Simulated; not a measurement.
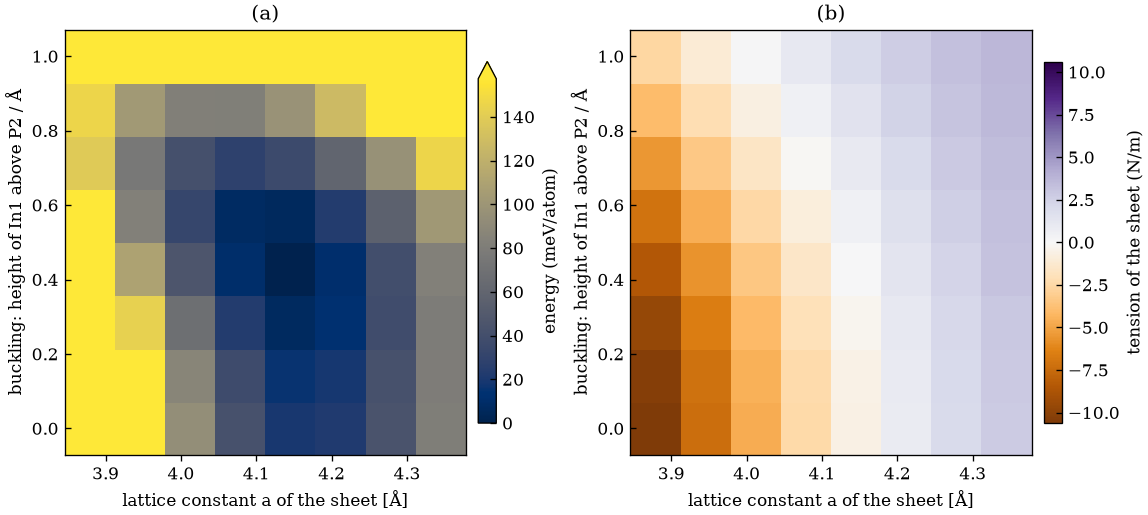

A two-dimensional sheet of InP of the honeycomb type (2 atoms in the cell). The lattice constant and the buckling of a sheet are varied, nothing relaxed. Coordinates scanned: (1) lattice constant a of the sheet (both vectors scaled alike); (2) buckling: height of In1 above P2. Grid: 8 × 8 points. Points are written as (first, second). Energies are in meV/atom, from the lowest grid point. Theory: DFT LDA, scalar-relativistic, plane waves, PAW. Settings: cutoff 420 eV, k-mesh 9×9×1, gaussian smearing 0.02 eV, no spin polarisation.

Panel (a) is the energy and panel (b) the computed tension of the sheet on the same grid.

Drawn: one coloured cell a grid point, one colour for all values above the top of the scale.

**How does the tension of the sheet vary over the map, and what is it at the lowest grid point?**

It runs from −10.6 N/m at (3.879 Å, 0.000 Å) to 3.7 N/m at (4.345 Å, 1.000 Å). At the lowest grid point, (4.145 Å, 0.429 Å), it is 0.1 N/m.

| second ↓, first → | 3.879 | 3.946 | 4.012 | 4.079 | 4.145 | 4.212 | 4.278 | 4.345 |
| --- | --- | --- | --- | --- | --- | --- | --- | --- |
| 1.000 | −2.7 | −1.1 | 0.1 | 1.2 | 2.0 | 2.7 | 3.3 | 3.7 |
| 0.857 | −4.0 | −2.2 | −0.7 | 0.6 | 1.6 | 2.4 | 3.1 | 3.6 |
| 0.714 | −5.5 | −3.4 | −1.6 | −0.1 | 1.1 | 2.1 | 2.8 | 3.5 |
| 0.571 | −7.1 | −4.6 | −2.6 | −0.9 | 0.5 | 1.7 | 2.6 | 3.3 |
| 0.429 | −8.5 | −5.7 | −3.4 | −1.5 | 0.1 | 1.3 | 2.4 | 3.2 |
| 0.286 | −9.6 | −6.6 | −4.1 | −2.0 | −0.3 | 1.1 | 2.2 | 2.9 |
| 0.143 | −10.4 | −7.2 | −4.6 | −2.4 | −0.6 | 0.9 | 2.1 | 2.8 |
| 0.000 | −10.6 | −7.4 | −4.7 | −2.5 | −0.6 | 0.9 | 2.0 | 2.8 |

PAW datasets: the set soft_1.

Timing: the run behind this (2 atoms in its input) took 8.5 min on one thread of Arm Neoverse V1. Command: `dft run input.yaml --threads 1 --pin off --max-ram 3072MiB --backend cpu --events-out ev --progress --plain --runs-dir out`. The host was shared with other jobs. The program was a development build.
